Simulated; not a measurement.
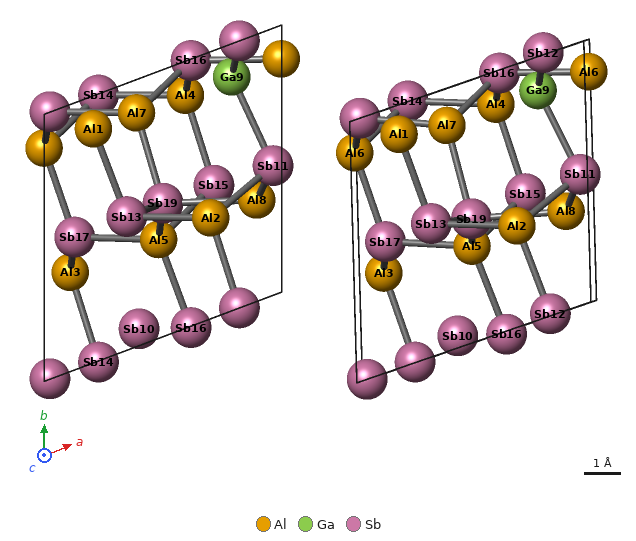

Two geometries of solid Al8GaSb10 (a generated structure, set up in P1) (coarse preliminary run), drawn at one scale. One is the start of a relaxation, the other its converged end. The picture is a ball-and-stick view of the cell of the calculation (origin shifted), seen along the c axis.

Level of theory: DFT PBE, scalar-relativistic, plane waves, PAW. Set-up: plane-wave cutoff 420 eV; k-point mesh 3 × 3 × 2; occupations gaussian; smearing width 0.1 eV; no spin polarisation; cell and atoms relaxed; force threshold 0.04 eV/Å; at most 25 steps.

> Which one is relaxed?

The right one is the relaxed one. Case: 1 of 2 Ga atoms taken out at random, relaxed further on a centred mesh. A Sb atom moves most relative to the cell: 0.23 Å along [−1 −3 0]. Largest moves by element: Sb 0.23 Å, Al 0.13 Å, Ga 0.03 Å. The drawn cell changes at constant volume: a 7.704 → 7.533 Å (−2.2 %), b 7.679 → 7.512 Å (−2.2 %), c 11.079 → 11.312 Å (+2.1 %), α 82.6° → 82.7°, β 69.7° → 70.5°, γ 68.2° → 71.0°. Near-neighbour distances that change, for instance: Sb–Sb 3.196 → 3.338 Å, Ga–Sb 2.811 → 2.681 Å, Al–Sb 2.694 → 2.758 Å, Al–Sb 2.716 → 2.758 Å. Bond angles that change, for instance: Al–Sb–Sb 144.4° → 153.0°, Sb–Al–Sb 108.5° → 116.4°, Al–Sb–Al 107.0° → 113.8°. The space group stays P1 (No. 1). After 5 accepted moves (8 points after the start) the energy has fallen by 5.5 meV per atom. Largest force component: 0.31 eV/Å at the start, 0.021 eV/Å at the end. Pressure: −0.06 GPa at the start and 0.00 GPa at the end. The line search rejected the trial steps at points 3, 6 of the run. At 1 point the geometry stayed and the basis and grid were re-selected for the new cell (energy shift of less than 0.05 meV per atom at most each time).

The PBE cell relaxation behind this (19 atoms in its input) took 1.7 min of wall time on 4 threads of Intel Xeon 6975P-C (Granite Rapids), with a peak memory of 1.8 GiB. Command: `dft run input.yaml --threads 4 --pin off --max-ram 9216MiB --backend cpu --events-out ev --progress --plain --runs-dir out`. The host was shared with other jobs. The program was a development build.
